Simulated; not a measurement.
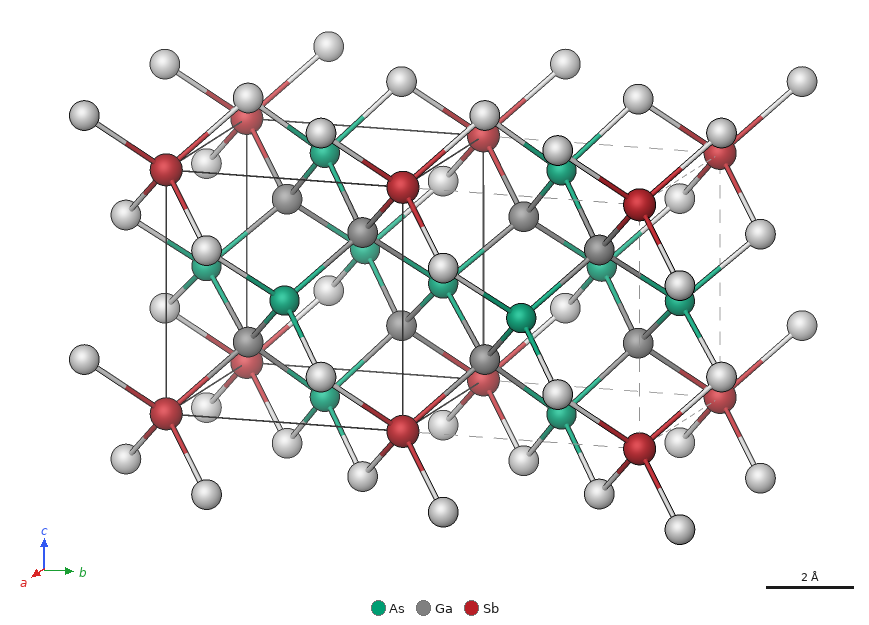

The crystal in a ball-and-stick representation, seen from a general direction. The picture spans 1×2×1 cells, one conventional unit cell being drawn with solid lines. Bonds that leave the box are completed with the atoms at their other ends, in fainter colours.

Ga$_{4}$SbAs$_{3}$, space group P-43m (No. 215), a = 5.79 Å, b = 5.79 Å, c = 5.79 Å, α = 90.00°, β = 90.00°, γ = 90.00°.

Electronic-structure method: difference of finished runs, DFT, HSE06, plane waves, PAW. Parameters: a kinetic-energy cutoff of 420 eV.

**What does the calculation say: metal or gapped?**

A semiconductor at this level, with a gap of 0.78 eV.

The model was built from a structure type filled with these elements by a generator (whether the compound takes this form wasn't checked). Earlier steps of the study may have refined or changed the cell and positions. A calculation with the program used it as input.
